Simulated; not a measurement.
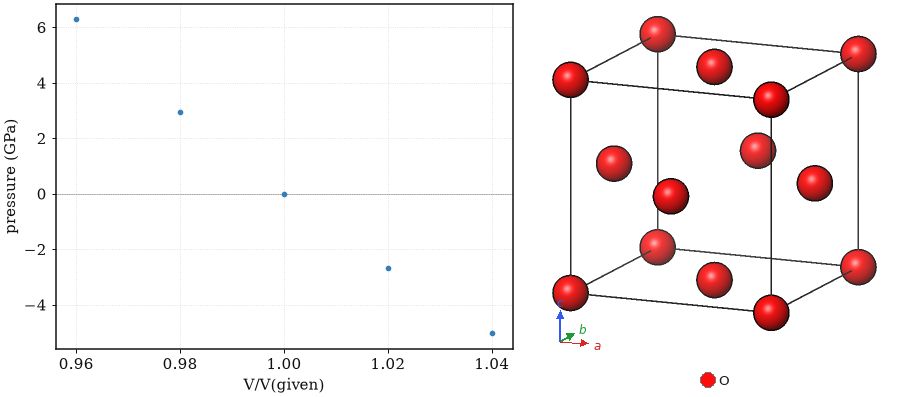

The plot gives the computed pressure against V/V(given) for O, space group Fm-3m (No. 225). The conventional cell is drawn beside the plot.

Cell as given: a = 2.243 Å, b = 2.243 Å, c = 2.243 Å, α = 60.00°, β = 60.00°, γ = 60.00°; 1 atom.

How it was computed, with an electronic-structure code: periodic Kohn-Sham DFT of a crystal at fixed atoms, scaled to the stated factor times the given cell; pressure positive in compression. Level: PBE.

```json
{"setting": "method", "value": "frozen-core PAW"}
{"setting": "relativity", "value": "scalar"}
{"setting": "k mesh", "value": "16×16×16"}
{"setting": "occupations", "value": "Fermi–Dirac"}
{"setting": "smearing width", "value": "0.03 eV"}
{"setting": "wave cutoff", "value": "420 eV"}
{"setting": "PAW set", "value": "soft_2"}
```

V(given) is 7.98 Å³/atom.

Tabulate the plotted points.

```
V/V(given)  pressure (GPa)
      0.96             6.3
      0.98             3.0
      1.00             0.0
      1.02            -2.7
      1.04            -5.0
```

Limits of the calculation: a lower magnetic state may exist.

Run times: 5 timed runs behind this took 1.5 to 3 s of wall time each (median 1.6 s), on one thread (processor not recorded). The program was a development build.
